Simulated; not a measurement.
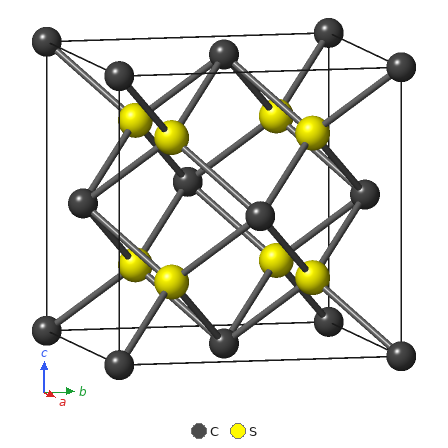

System: CS₂, space group Fm-3m (No. 225) (cell built by us, not taken from a database). The picture shows the conventional cell.

Input file:
```
crystal:
  lattice:
    - [0.0, 2.7417, 2.7417]
    - [2.7417, 0.0, 2.7417]
    - [2.7417, 2.7417, 0.0]
  atoms:
    - { symbol: C, position: [0.0, 0.0, 0.0] }
    - { symbol: S, position: [0.25, 0.25, 0.25] }
    - { symbol: S, position: [0.75, 0.75, 0.75] }
basis:
  ecutwfc: 420
kpoints:
  mp_grid: { grid: [14, 14, 14] }
hamiltonian:
  xc: pbesol
scf:
  occupations: { method: fermi_dirac, width: 0.15 }
output:
  eigenvalues: true
phonons:
  method: dfpt
  eigenvectors: true
```

Run as:
```bash
dft run input.yaml --threads 1 --pin off --max-ram 1228MiB --backend cpu --events-out ev --progress --plain --runs-dir out
```

How it was computed, with an electronic-structure code: harmonic phonon frequencies at the zone centre with atoms at rest in the given cell, without the long-range term of polar modes, the three translations left out, imaginary frequencies are negative; plane waves with PAW datasets, Γ-centred k mesh. Level: PBEsol, no spin polarisation.

wave cutoff 420 eV; k mesh 14×14×14; occupations Fermi–Dirac; smearing width 0.15 eV; pressure −0.8 GPa; phonon method linear response.

Describe the result: the zone-centre optical phonon frequencies (the three acoustic modes are left out).

Three modes are imaginary, the softest at 405.0i cm⁻¹, so the structure is dynamically unstable. The highest mode lies at 107.7 cm⁻¹. The optical modes lie at 405.0i (×3), 107.7 (×3) cm⁻¹.

| frequency (cm⁻¹) |
| --- |
| −405.0 |
| −405.0 |
| −405.0 |
| 107.7 |
| 107.7 |
| 107.7 |

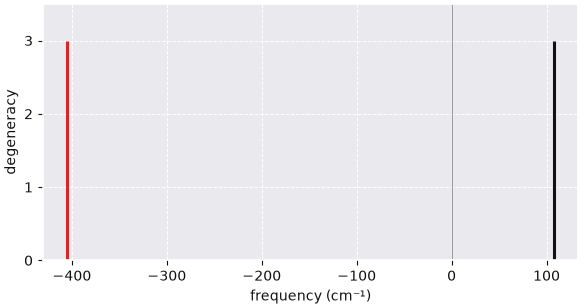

Imaginary frequencies are drawn as negative.

Note: metal sensitive to the k mesh.

Time and hardware: the PBEsol phonon run behind this took 60 s on one thread (processor not recorded). The program was a development build.
